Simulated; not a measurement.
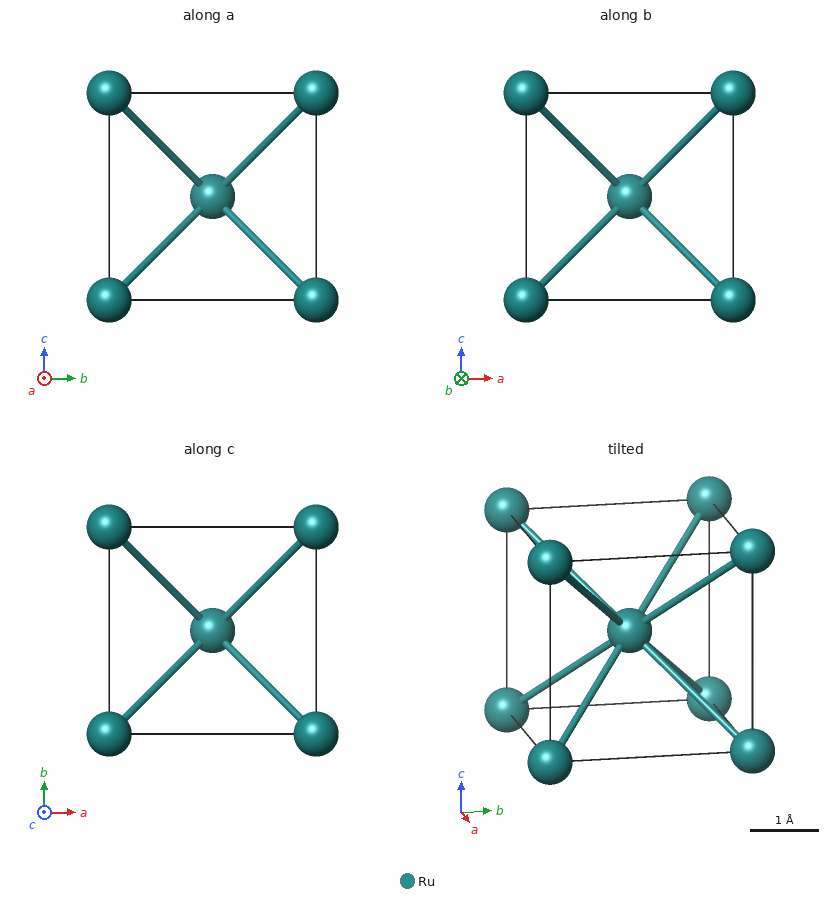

This ball-and-stick model is shown along the a axis, along the b axis, along the c axis and slightly off an axis. The parallelepiped is the conventional unit cell.

Lattice parameters: a = 3.0707 Å, b = 3.0707 Å, c = 3.0707 Å, α = 90.000°, β = 90.000°, γ = 90.000°.

Q: Express the structure as a CIF in P1 with every atom of the cell.

A:
```cif
data_structure
_symmetry_space_group_name_H-M 'P 1'
_symmetry_Int_Tables_number 1
_cell_length_a 3.0707
_cell_length_b 3.0707
_cell_length_c 3.0707
_cell_angle_alpha 90.000
_cell_angle_beta 90.000
_cell_angle_gamma 90.000
_cell_volume 28.95
loop_
_atom_site_label
_atom_site_type_symbol
_atom_site_fract_x
_atom_site_fract_y
_atom_site_fract_z
_atom_site_occupancy
Ru1 Ru 0.0000 0.0000 0.0000 1
Ru2 Ru 0.5000 0.5000 0.5000 1
```

It goes back to a structure type filled with this element by a generator (whether the element takes this form wasn't checked). The final geometry of a relaxation with the program, DFT, RPBE, plane waves (420 eV) with PAW, scalar-relativistic is shown.

Timing: the RPBE relaxation behind this took 4.9 s of wall time on 2 threads (processor not recorded). The program was a development build.
